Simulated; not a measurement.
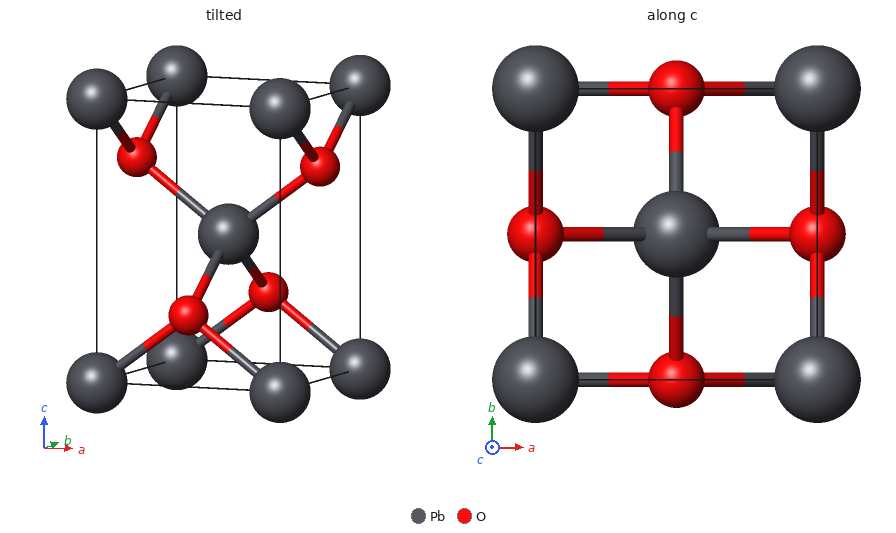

Structure drawing (ball-and-stick), viewed slightly off an axis and along the c axis. The frame is the conventional unit cell; atoms at its boundary are shown with their periodic copies.

PbO, space group Imm2 (No. 44), a = 3.896 Å, b = 4.021 Å, c = 5.598 Å, α = 90.00°, β = 90.00°, γ = 90.00°. It derives from a structure type filled with these elements by a generator (whether the compound takes this form wasn't checked). The cell was then strained or its atoms displaced on purpose. The program was used for an electronic-structure calculation on it.

This one geometry was computed with an electronic-structure code (DFT, plane waves, PAW) at three levels of theory: HSE06, r2SCAN and PBE. It was relaxed with r2SCAN and then strained.

Question: Which level gives the highest pressure at this volume, and what does that say about its equilibrium volume?

Answer: Highest: PBE (2.3 GPa), which points to the largest equilibrium volume. Lowest, with the smallest volume: HSE06 (0.3 GPa) and r2SCAN (0.0 GPa). Levels within 0.5 GPa of each other can't be told apart.

Question: How does the band gap change with the level of theory?

Answer: PBE: a gap of 0.43 eV, indirect; r2SCAN: a gap of 0.62 eV, indirect; HSE06: a gap of 1.05 eV, indirect.

Question: Collect the results in a table.

Answer:
| level | cutoff (eV) | k-mesh of the run's cell | gap (eV) | pressure (GPa) |
| --- | --- | --- | --- | --- |
| HSE06 | 420 | 6×6×6 | 1.05 | 0.3 |
| r2SCAN | 500 | 8×8×8 | 0.62 | 0.0 |
| PBE | 420 | 8×8×8 | 0.43 | 2.3 |

Gaps are taken on the k-mesh, the band path or extra points of each run.

Wall time of the runs with 2 atoms in the input: PBE single point, 1.4 s; r2SCAN single point, 2.2 s; HSE06 single point, 23 s. They ran on 4 threads (processor not recorded). Launch command: `dft run input.yaml --threads 4 --pin off --max-ram 3686MiB --backend cpu --events-out ev --progress --plain --runs-dir out`. The times give a sense of scale, and aren't a controlled comparison. The program was a development build.
